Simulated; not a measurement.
# Cs on Cu(111): change of the work function, part 2 of 5

Wanted: Δφ(θ) for Cs/Cu(111), starting from the hcp site.

Plane-wave DFT, PBE, built-in PAW.

So far, work function, upper face (eV): step 2 (the clean slab) 4.82.

**3. Adsorbate added, k-mesh 5×5×1, coverage 0.111 ML**

System of this step: Cs/Cu(111). The cell holds 37 atoms: 36 Cu and 1 Cs. Cell: a = 7.658 Å, b = 7.658 Å, c = 27.925 Å, α = 90.0°, β = 90.0°, γ = 60.0°. Vacuum lies along c.

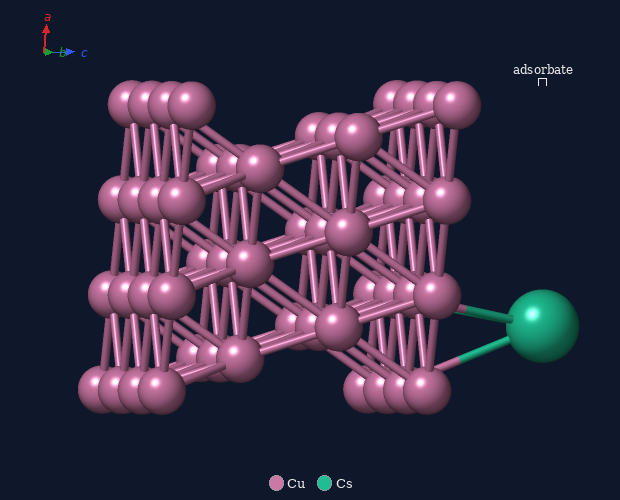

The cell of this step (copper pink, caesium teal). Some periodic images of atoms are drawn too.

The clean slab as it ended is repeated in the plane and the adsorbate is set on one face; the cell's size fixes the coverage, and the k-mesh shrinks with it to keep the sampling density about even. Adsorbate and upper layers relax, since the dipole depends on the height.

input.yaml reads:

```yaml
crystal:
  lattice:
    - [7.6579664403, 1.0e-10, 0.0]
    - [3.8289832201, 6.6319934787, 0.0]
    - [0.0, 0.0, 27.9254784184]
  atoms:
    - { symbol: Cu, position: [0.0, 0.0, 0.3222863317] }
    - { symbol: Cu, position: [0.1111111111, 0.1111111111, 0.3969219186] }
    - { symbol: Cu, position: [0.2222222222, 0.2222222222, 0.4719478001] }
    - { symbol: Cu, position: [0.0, 0.0, 0.5465572177] }
    - { symbol: Cu, position: [0.0, 0.3333333333, 0.3222863317] }
    - { symbol: Cu, position: [0.1111111111, 0.4444444444, 0.3969219186] }
    - { symbol: Cu, position: [0.2222222222, 0.5555555556, 0.4719478001] }
    - { symbol: Cu, position: [0.0, 0.3333333333, 0.5465572177] }
    - { symbol: Cu, position: [0.0, 0.6666666667, 0.3222863317] }
    - { symbol: Cu, position: [0.1111111111, 0.7777777778, 0.3969219186] }
    - { symbol: Cu, position: [0.2222222222, 0.8888888889, 0.4719478001] }
    - { symbol: Cu, position: [0.0, 0.6666666667, 0.5465572177] }
    - { symbol: Cu, position: [0.3333333333, 0.0, 0.3222863317] }
    - { symbol: Cu, position: [0.4444444444, 0.1111111111, 0.3969219186] }
    - { symbol: Cu, position: [0.5555555556, 0.2222222222, 0.4719478001] }
    - { symbol: Cu, position: [0.3333333333, 0.0, 0.5465572177] }
    - { symbol: Cu, position: [0.3333333333, 0.3333333333, 0.3222863317] }
    - { symbol: Cu, position: [0.4444444444, 0.4444444444, 0.3969219186] }
    - { symbol: Cu, position: [0.5555555556, 0.5555555556, 0.4719478001] }
    - { symbol: Cu, position: [0.3333333333, 0.3333333333, 0.5465572177] }
    - { symbol: Cu, position: [0.3333333333, 0.6666666667, 0.3222863317] }
    - { symbol: Cu, position: [0.4444444444, 0.7777777778, 0.3969219186] }
    - { symbol: Cu, position: [0.5555555556, 0.8888888889, 0.4719478001] }
    - { symbol: Cu, position: [0.3333333333, 0.6666666667, 0.5465572177] }
    - { symbol: Cu, position: [0.6666666667, 0.0, 0.3222863317] }
    - { symbol: Cu, position: [0.7777777778, 0.1111111111, 0.3969219186] }
    - { symbol: Cu, position: [0.8888888889, 0.2222222222, 0.4719478001] }
    - { symbol: Cu, position: [0.6666666667, 0.0, 0.5465572177] }
    - { symbol: Cu, position: [0.6666666667, 0.3333333333, 0.3222863317] }
    - { symbol: Cu, position: [0.7777777778, 0.4444444444, 0.3969219186] }
    - { symbol: Cu, position: [0.8888888889, 0.5555555556, 0.4719478001] }
    - { symbol: Cu, position: [0.6666666667, 0.3333333333, 0.5465572177] }
    - { symbol: Cu, position: [0.6666666667, 0.6666666667, 0.3222863317] }
    - { symbol: Cu, position: [0.7777777778, 0.7777777778, 0.3969219186] }
    - { symbol: Cu, position: [0.8888888889, 0.8888888889, 0.4719478001] }
    - { symbol: Cu, position: [0.6666666667, 0.6666666667, 0.5465572177] }
    - { symbol: Cs, position: [0.2222222222, 0.2222222222, 0.6777136683] }
kpoints:
  mp_grid: { grid: [5, 5, 1] }
hamiltonian:
  xc: pbe
scf:
  occupations: { method: fermi_dirac, width: 0.1 }
  convergence: { dr2_threshold: 1.0e-08 }
efield:
  axis: 3
  dipole_correction: true
  ramp_position: 0.97
  ramp_width: 0.06
relax:
  f_tol: 0.02
  max_steps: 60
  constraints:
    - { sites: [0, 1, 4, 5, 8, 9, 12, 13, 16, 17, 20, 21, 24, 25, 28, 29, 32, 33] }
output:
  bader: true
  write_potential: true
  write_density: true
  volumetric_format: npy
```

On the command line:

```sh
> dft run input.yaml --threads 4 --pin off --max-ram 12288MiB --backend cpu --events-out ev --progress --plain --runs-dir out
```

Numbers of over 12 decimals in the logs are rounded to 6 here.

Log:

```text
[...]
Crystal: 37 atoms, lattice volume = 1418.268 Å³
Basis set: ecut = 420 eV, 27723 PW (Γ), exchange–correlation on 108×108×384 points (8 copies of the dense FFT grid, shifted against one another)
Bands: 416, of which v1, the nominal top of the filled ones, is band 347 counted from 1 (346 counted from 0)
Symmetry: 6 space group operations
[...]
k-points: 5 of 25 (time reversal used)
[...]
SCF iter   1: F=—  HF=-244171.476589 eV  |F-HF|=—  |Δ(HF+E_count)|=         —  Δρ=9.50e-3  dr2=5.81e1  ethr=1.77e-3  p=1.446 e·Å  D=1.85e-1 V/Å  ΔV_dip=-5.15 eV  dr2_dipole=5.12e1  V_vac-E_F(+/−)=-0.09/5.06 eV  ⟨swp⟩=6.8  Hψ=8378  notcnv=0  defer=141
[...]
SCF iter  18: F=-244169.824197 eV  HF=-244169.824197 eV  |F-HF|=1.34e-9  |Δ(HF+E_count)|=   5.86e-8  Δρ=3.74e-7  dr2=1.74e-9  ethr=1.44e-12  p=0.955 e·Å  D=1.22e-1 V/Å  ΔV_dip=-3.40 eV  dr2_dipole=1.63e-10  V_vac-E_F(+/−)=1.42/4.83 eV  ⟨swp⟩=6.4  Hψ=13136  notcnv=0
WARN: efield: at this solve's end the planar-averaged density reaches 2.91e-5 e/Å³ inside the ramp window [0.9342, 0.0658] (bound 1e-5 e/Å³), and -2.89e-5 e/Å³ on another of its planes; by the running means of the window's planes the mean density over a ramp is at most 1.09e-5 e/Å³, which is held to the bound (the quickstart, § The vacuum guard, A window that rings); the window's nearer edge stands 7.16 Å from this s [...]
SCF 1 converged in 18 iterations: F = -244169.824197 eV  dr2 = 1.74e-9
[...]
relax step   1: F+E_penalty+E_count = -244169.82419688 eV  Δ(F+E_penalty+E_count) = +0.000e0 eV  max|allowed force component| = 6.730e-1 eV/Å  Δτ_max = 0.0000 Å  (18 SCF iters, accepted)
[...]
SCF iter  12: F=-244169.900672 eV  HF=-244169.900672 eV  |F-HF|=1.37e-9  |Δ(HF+E_count)|=   5.30e-9  Δρ=2.94e-7  dr2=1.68e-9  ethr=1.44e-12  p=0.977 e·Å  D=1.25e-1 V/Å  ΔV_dip=-3.48 eV  dr2_dipole=1.86e-10  V_vac-E_F(+/−)=1.35/4.83 eV  ⟨swp⟩=9.0  Hψ=12828  notcnv=0
SCF 2 converged in 12 iterations: F = -244169.900672 eV  dr2 = 1.68e-9
relax step   2: F+E_penalty+E_count = -244169.90067184 eV  Δ(F+E_penalty+E_count) = -7.647e-2 eV  max|allowed force component| = 6.357e-1 eV/Å  Δτ_max = 0.1130 Å  (12 SCF iters, accepted)
SCF iter   1: F=—  HF=-244170.026197 eV  |F-HF|=—  |Δ(HF+E_count)|=         —  Δρ=1.26e-3  dr2=3.24e-2  ethr=2.48e-5  p=0.977 e·Å  D=1.25e-1 V/Å  ΔV_dip=-3.48 eV  dr2_dipole=6.15e-3  V_vac-E_F(+/−)=1.36/4.84 eV  ⟨swp⟩=8.2  Hψ=6356  notcnv=0  defer=202
[...]
SCF iter  11: F=-244170.022192 eV  HF=-244170.022192 eV  |F-HF|=1.71e-8  |Δ(HF+E_count)|=   6.29e-8  Δρ=4.34e-7  dr2=3.66e-9  ethr=1.44e-12  p=0.998 e·Å  D=1.27e-1 V/Å  ΔV_dip=-3.56 eV  dr2_dipole=8.70e-10  V_vac-E_F(+/−)=1.27/4.83 eV  ⟨swp⟩=9.4  Hψ=13413  notcnv=0
SCF 3 converged in 11 iterations: F = -244170.022192 eV  dr2 = 3.66e-9
[...]
relax step   3: F+E_penalty+E_count = -244170.02219188 eV  Δ(F+E_penalty+E_count) = -1.215e-1 eV  max|allowed force component| = 4.719e-1 eV/Å  Δτ_max = 0.1987 Å  (11 SCF iters, accepted)
[...]
relax step   4: F+E_penalty+E_count = -244170.09087012 eV  Δ(F+E_penalty+E_count) = -6.868e-2 eV  max|allowed force component| = 1.873e-1 eV/Å  Δτ_max = 0.1950 Å  (12 SCF iters, accepted)
[...]
relax step   5: F+E_penalty+E_count = -244170.10453070 eV  Δ(F+E_penalty+E_count) = -1.366e-2 eV  max|allowed force component| = 6.357e-2 eV/Å  Δτ_max = 0.1000 Å  (12 SCF iters, accepted)
SCF iter   1: F=—  HF=-244170.105702 eV  |F-HF|=—  |Δ(HF+E_count)|=         —  Δρ=2.83e-4  dr2=1.09e-3  ethr=1.57e-6  p=0.949 e·Å  D=1.21e-1 V/Å  ΔV_dip=-3.38 eV  dr2_dipole=2.59e-4  V_vac-E_F(+/−)=1.45/4.83 eV  ⟨swp⟩=4.2  Hψ=3707  notcnv=0  defer=223
[...]
SCF iter   9: F=-244170.105756 eV  HF=-244170.105756 eV  |F-HF|=1.62e-8  |Δ(HF+E_count)|=   6.70e-8  Δρ=4.52e-7  dr2=5.55e-9  ethr=1.44e-12  p=0.941 e·Å  D=1.20e-1 V/Å  ΔV_dip=-3.35 eV  dr2_dipole=5.31e-11  V_vac-E_F(+/−)=1.48/4.83 eV  ⟨swp⟩=9.4  Hψ=13926  notcnv=0
SCF 6 converged in 9 iterations: F = -244170.105756 eV  dr2 = 5.55e-9
[...]
relax step   6: F+E_penalty+E_count = -244170.10575554 eV  Δ(F+E_penalty+E_count) = -1.225e-3 eV  max|allowed force component| = 5.892e-3 eV/Å  Δτ_max = 0.0227 Å  (9 SCF iters, accepted)
NSCF: frozen V_eff on 5 k-points
[...]
SCF converged after 9 iterations
Free energy (F): -244170.105756 eV
[...]
Internal energy: -244169.613720 eV  (E = F + TS)
E sigma→0 (E₀):  -244169.859738 eV
Entropy (-TS):   -0.492035 eV (-13.298 meV/atom)
Fermi energy:    3.228370 eV
Dipole field:    D = 0.120123 V/Å  (p = 0.941504 e·Å, saw-weighted, corrected)
Work function:   Φ+ = 1.4782 eV   Φ− = 4.8327 eV
[...]
--- Forces (eV/Å), atoms counted from 1 ---
  atom   1  Cu    -0.00052380    -0.00030242    -0.00016088
  atom   2  Cu    -0.01894733    -0.01093924    -0.02708349
  atom   3  Cu     0.00000000    -0.00000000    -0.00040054
  atom   4  Cu    -0.00080821    -0.00046662    -0.00297643
  atom   5  Cu     0.00033611    -0.00019405     0.00094385
  atom   6  Cu    -0.00000000     0.02187849    -0.02708349
  atom   7  Cu    -0.00015565     0.00054171     0.00037032
  atom   8  Cu     0.00124647    -0.00071965     0.00589193
  atom   9  Cu    -0.00000000     0.00060483    -0.00016088
  atom  10  Cu    -0.01578655     0.00911437     0.00024794
  atom  11  Cu    -0.00054695    -0.00013606     0.00037032
  atom  12  Cu    -0.00000000     0.00093324    -0.00297643
  atom  13  Cu    -0.00000000     0.00038810     0.00094385
  atom  14  Cu     0.01894733    -0.01093924    -0.02708349
  atom  15  Cu     0.00039131    -0.00040565     0.00037032
  atom  16  Cu    -0.00000000     0.00143929     0.00589193
  atom  17  Cu    -0.00033611    -0.00019405     0.00094385
  atom  18  Cu     0.01120361     0.00646841     0.02260053
  atom  19  Cu     0.00000000     0.00000000     0.00069216
  atom  20  Cu    -0.00124647    -0.00071965     0.00589193
  atom  21  Cu     0.00108231    -0.00062487     0.00384292
  atom  22  Cu     0.00000000    -0.01293682     0.02260053
  atom  23  Cu     0.00054695    -0.00013606     0.00037032
  atom  24  Cu    -0.00003085     0.00001781    -0.00192815
  atom  25  Cu     0.00052380    -0.00030242    -0.00016088
  atom  26  Cu     0.00000000    -0.01822874     0.00024794
  atom  27  Cu    -0.00039131    -0.00040565     0.00037032
  atom  28  Cu     0.00080821    -0.00046662    -0.00297643
  atom  29  Cu    -0.00000000     0.00124975     0.00384292
  atom  30  Cu    -0.01120361     0.00646841     0.02260053
  atom  31  Cu     0.00015565     0.00054171     0.00037032
  atom  32  Cu     0.00000000    -0.00003563    -0.00192815
  atom  33  Cu    -0.00108231    -0.00062487     0.00384292
  atom  34  Cu     0.01578655     0.00911437     0.00024794
  atom  35  Cu     0.00000000     0.00000000    -0.00087425
  atom  36  Cu     0.00003085     0.00001781    -0.00192815
  atom  37  Cs     0.00000000    -0.00000000    -0.00566038
  max |Σ_I F_I| component: 1.14e-4 eV/Å
--- Band table (eV; the first three rows and the last of 5) ---
  k-point 0: bands = [... 343 lower, 1.7758, 2.7354, 2.7354, 2.7538, 2.7765, 2.7765, 2.7792, 2.7996, ... 65 higher]
  k-point 1: bands = [... 343 lower, 2.1914, 2.2694, 2.5424, 2.5583, 3.1407, 3.3455, 3.3571, 3.6633, ... 65 higher]
  k-point 2: bands = [... 343 lower, 2.7170, 3.0773, 3.0810, 3.3327, 3.5437, 3.6538, 3.6546, 3.9020, ... 65 higher]
  k-point 4: bands = [... 343 lower, 3.1132, 3.1185, 3.2651, 3.2935, 3.6172, 3.6183, 3.6871, 4.1350, ... 65 higher]
--- Relaxed structure (6 steps of the walk, 6 accepted, 0 SCFs on fresh bases) ---
  F+E_penalty+E_count = -244170.10575554 eV   max|allowed force component| = 5.892e-3 eV/Å
  atoms:
    - { symbol: Cu, position: [-1.1111107654569527e-11, -1.111110765456953e-11, 0.3222863317] }
    - { symbol: Cu, position: [0.111111, 0.111111, 0.396922] }
    - { symbol: Cu, position: [0.222222, 0.222222, 0.471207] }
    - { symbol: Cu, position: [0.000265948, 0.000265948, 0.547764] }
    - { symbol: Cu, position: [2.2222196305321518e-11, 0.333333, 0.3222863317] }
    - { symbol: Cu, position: [0.111111, 0.444444, 0.396922] }
    - { symbol: Cu, position: [0.221734, 0.556579, 0.471974] }
    - { symbol: Cu, position: [-0.00125043, 0.333959, 0.545521] }
    - { symbol: Cu, position: [-1.1111112030448567e-11, 0.666667, 0.3222863317] }
    - { symbol: Cu, position: [0.111111, 0.777778, 0.396922] }
    - { symbol: Cu, position: [0.221734, 0.888354, 0.471974] }
    - { symbol: Cu, position: [0.000265948, 0.666135, 0.547764] }
    - { symbol: Cu, position: [0.333333, 2.222222843677617e-11, 0.3222863317] }
    - { symbol: Cu, position: [0.444444, 0.111111, 0.396922] }
    - { symbol: Cu, position: [0.556579, 0.221734, 0.471974] }
    - { symbol: Cu, position: [0.333959, -0.00125043, 0.545521] }
    - { symbol: Cu, position: [0.333333, 0.333333, 0.3222863317] }
    - { symbol: Cu, position: [0.444444, 0.444444, 0.396922] }
    - { symbol: Cu, position: [0.555556, 0.555556, 0.472625] }
    - { symbol: Cu, position: [0.333959, 0.333959, 0.545521] }
    - { symbol: Cu, position: [0.333333, 0.666667, 0.3222863317] }
    - { symbol: Cu, position: [0.444444, 0.777778, 0.396922] }
    - { symbol: Cu, position: [0.556579, 0.888354, 0.471974] }
    - { symbol: Cu, position: [0.332906, 0.666880, 0.547893] }
    - { symbol: Cu, position: [0.666667, -1.1111107654569529e-11, 0.3222863317] }
    - { symbol: Cu, position: [0.777778, 0.111111, 0.396922] }
    - { symbol: Cu, position: [0.888354, 0.221734, 0.471974] }
    - { symbol: Cu, position: [0.666135, 0.000265948, 0.547764] }
    - { symbol: Cu, position: [0.666667, 0.333333, 0.3222863317] }
    - { symbol: Cu, position: [0.777778, 0.444444, 0.396922] }
    - { symbol: Cu, position: [0.888354, 0.556579, 0.471974] }
    - { symbol: Cu, position: [0.666880, 0.332906, 0.547893] }
    - { symbol: Cu, position: [0.666667, 0.666667, 0.3222863317] }
    - { symbol: Cu, position: [0.777778, 0.777778, 0.396922] }
    - { symbol: Cu, position: [0.888889, 0.888889, 0.472521] }
    - { symbol: Cu, position: [0.666880, 0.666880, 0.547893] }
    - { symbol: Cs, position: [0.222222, 0.222222, 0.655175] }
--- Bader charges: 37 sites ---
  site symbol  charge [e]  shift [e]
     0     Cu     -0.0229     0.0002
     1     Cu      0.0216     0.0001
     2     Cu      0.0137     0.0001
     3     Cu     -0.0890     0.0001
     4     Cu     -0.0227     0.0002
     5     Cu      0.0216     0.0001
     6     Cu      0.0175     0.0001
     7     Cu     -0.1257     0.0001
     8     Cu     -0.0229     0.0002
     9     Cu      0.0216     0.0001
    10     Cu      0.0175     0.0001
    11     Cu     -0.0890     0.0001
    12     Cu     -0.0227     0.0002
    13     Cu      0.0216     0.0001
    14     Cu      0.0175     0.0001
    15     Cu     -0.1257     0.0001
    16     Cu     -0.0227     0.0002
    17     Cu      0.0233     0.0002
    18     Cu      0.0224     0.0001
    19     Cu     -0.1257     0.0001
    20     Cu     -0.0221     0.0001
    21     Cu      0.0233     0.0002
    22     Cu      0.0175     0.0001
    23     Cu     -0.0761     0.0001
    24     Cu     -0.0229     0.0002
    25     Cu      0.0216     0.0001
    26     Cu      0.0175     0.0001
    27     Cu     -0.0890     0.0001
    28     Cu     -0.0221     0.0001
    29     Cu      0.0233     0.0002
    30     Cu      0.0175     0.0001
    31     Cu     -0.0761     0.0001
    32     Cu     -0.0221     0.0001
    33     Cu      0.0216     0.0001
    34     Cu      0.0169     0.0001
    35     Cu     -0.0761     0.0001
    36     Cs      0.7179     0.0000
  estimated error of the sums over rays = 2.4e-4 e
```

It took 26 min on 4 threads of Arm Neoverse V1, shared host; peak memory 8.6 GiB.

The steps of the relaxation:

| step | energy less that of the first step (eV) | largest force component (eV/Å) |
| --- | --- | --- |
| 1 | 0.0000 | 0.6730 |
| 2 | -0.0765 | 0.6357 |
| 3 | -0.1980 | 0.4719 |
| 4 | -0.2667 | 0.1873 |
| 5 | -0.2803 | 0.0636 |
| 6 | -0.2816 | 0.0059 |

The run keeps the 6 symmetry operations that it works with, so distortions that break them were not tested.

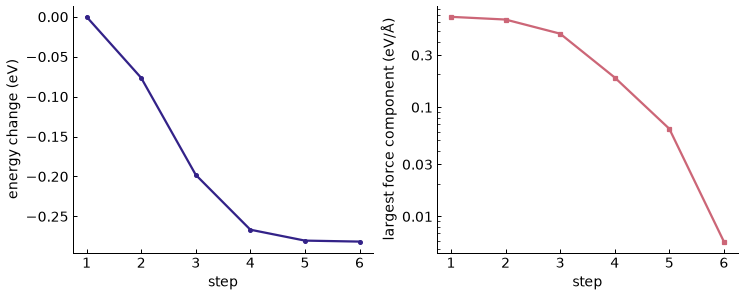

Energy and largest force along the relaxation.

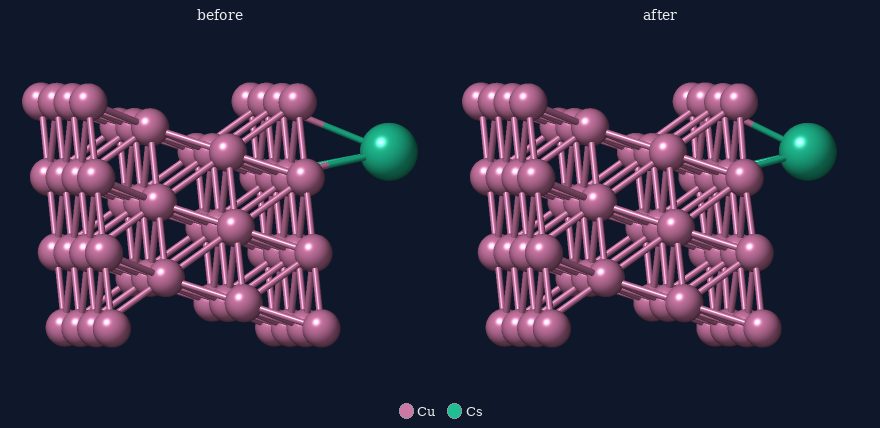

The structure before and after the relaxation, drawn at the same scale.

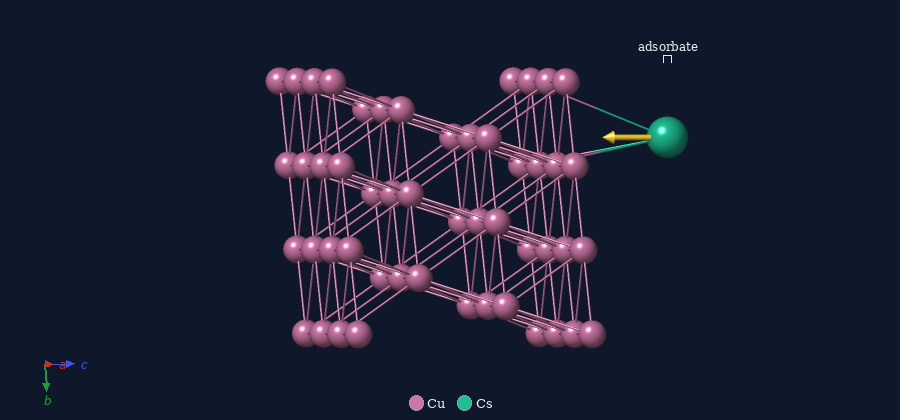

Displacements in the relaxation, exaggerated; the longest in the cell stands for 0.63 Å. Some periodic images of atoms are drawn too.

The atoms that moved most (Å):

| atom | dx | dy | dz | length |
| --- | --- | --- | --- | --- |
| Cs37 | 0.000 | 0.000 | -0.629 | 0.629 |
| Cu36 | 0.002 | 0.001 | 0.037 | 0.037 |
| Cu24 | -0.002 | 0.001 | 0.037 | 0.037 |
| Cu32 | 0.000 | -0.003 | 0.037 | 0.037 |
| Cu28 | -0.003 | 0.002 | 0.034 | 0.034 |
| Cu4 | 0.003 | 0.002 | 0.034 | 0.034 |
| Cu12 | 0.000 | -0.004 | 0.034 | 0.034 |
| Cu20 | 0.007 | 0.004 | -0.029 | 0.030 |

Final coordinates:

```cif
data_structure
_symmetry_space_group_name_H-M 'P 1'
_symmetry_Int_Tables_number 1
_cell_length_a 7.6580
_cell_length_b 7.6580
_cell_length_c 27.9255
_cell_angle_alpha 90.000
_cell_angle_beta 90.000
_cell_angle_gamma 60.000
_cell_volume 1418.27
loop_
_atom_site_label
_atom_site_type_symbol
_atom_site_fract_x
_atom_site_fract_y
_atom_site_fract_z
_atom_site_occupancy
Cu1 Cu 0.00000 0.00000 0.32229 1
Cu2 Cu 0.11111 0.11111 0.39692 1
Cu3 Cu 0.22222 0.22222 0.47121 1
Cu4 Cu 0.00027 0.00027 0.54776 1
Cu5 Cu 0.00000 0.33333 0.32229 1
Cu6 Cu 0.11111 0.44444 0.39692 1
Cu7 Cu 0.22173 0.55658 0.47197 1
Cu8 Cu 0.99875 0.33396 0.54552 1
Cu9 Cu 0.00000 0.66667 0.32229 1
Cu10 Cu 0.11111 0.77778 0.39692 1
Cu11 Cu 0.22173 0.88835 0.47197 1
Cu12 Cu 0.00027 0.66613 0.54776 1
Cu13 Cu 0.33333 0.00000 0.32229 1
Cu14 Cu 0.44444 0.11111 0.39692 1
Cu15 Cu 0.55658 0.22173 0.47197 1
Cu16 Cu 0.33396 0.99875 0.54552 1
Cu17 Cu 0.33333 0.33333 0.32229 1
Cu18 Cu 0.44444 0.44444 0.39692 1
Cu19 Cu 0.55556 0.55556 0.47262 1
Cu20 Cu 0.33396 0.33396 0.54552 1
Cu21 Cu 0.33333 0.66667 0.32229 1
Cu22 Cu 0.44444 0.77778 0.39692 1
Cu23 Cu 0.55658 0.88835 0.47197 1
Cu24 Cu 0.33291 0.66688 0.54789 1
Cu25 Cu 0.66667 0.00000 0.32229 1
Cu26 Cu 0.77778 0.11111 0.39692 1
Cu27 Cu 0.88835 0.22173 0.47197 1
Cu28 Cu 0.66613 0.00027 0.54776 1
Cu29 Cu 0.66667 0.33333 0.32229 1
Cu30 Cu 0.77778 0.44444 0.39692 1
Cu31 Cu 0.88835 0.55658 0.47197 1
Cu32 Cu 0.66688 0.33291 0.54789 1
Cu33 Cu 0.66667 0.66667 0.32229 1
Cu34 Cu 0.77778 0.77778 0.39692 1
Cu35 Cu 0.88889 0.88889 0.47252 1
Cu36 Cu 0.66688 0.66688 0.54789 1
Cs37 Cs 0.22222 0.22222 0.65518 1
```

Numbers from this step:

```yaml
energy_at_zero_smearing: -244169.8597 eV
work_function_upper_face: 1.478 eV
work_function_lower_face: 4.833 eV
dipole_along_the_normal: 0.9415 e·Å
step_between_the_vacuum_levels: -3.354 eV
```

Running mean over 2.084 Å of the planar mean; the ramp of the sawtooth is left out. Table of electron's electrostatic potential energy less the Fermi level by z:

| z (Å) | electron's electrostatic potential energy less the Fermi level (eV) |
| --- | --- |
| 4 | 4.83 |
| 6 | 4.78 |
| 8 | -2.70 |
| 10 | -8.76 |
| 12 | -8.74 |
| 14 | -8.71 |
| 16 | -5.67 |
| 18 | 0.661 |
| 20 | 1.12 |
| 22 | 1.47 |
| 24 | 1.48 |

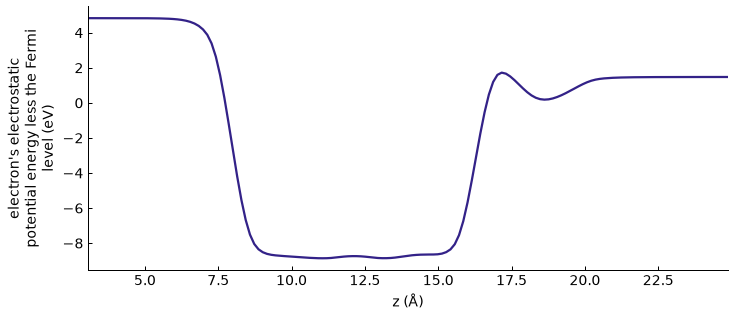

Electron's electrostatic potential energy less the Fermi level against z.

The relaxation took 6 steps and lowered the energy by 0.28 eV; the largest force on the free atoms ends at 0.0059 eV/Å.

The covered face has 1.48 eV, -3.34 eV against the clean one; the bare back face has moved by +0.01 eV, a measure of how thin the slab is.

[end of part 2 of 5]

[Logs are printed without paths, hosts, clocks, repeated set-up lines and the standing remarks that a program may print on its own settings, such as how far it seeks lower states.]

[Hosts, paths, dates, database ids (printed as entryN), source tags and the programs' standing remarks are cut or masked in the printed files.]

[Maps of the electrostatic potential energy from the program leave out the sawtooth potential of an applied field or a dipole correction, so their vacuum need not be flat; planar profiles and work functions include it.]
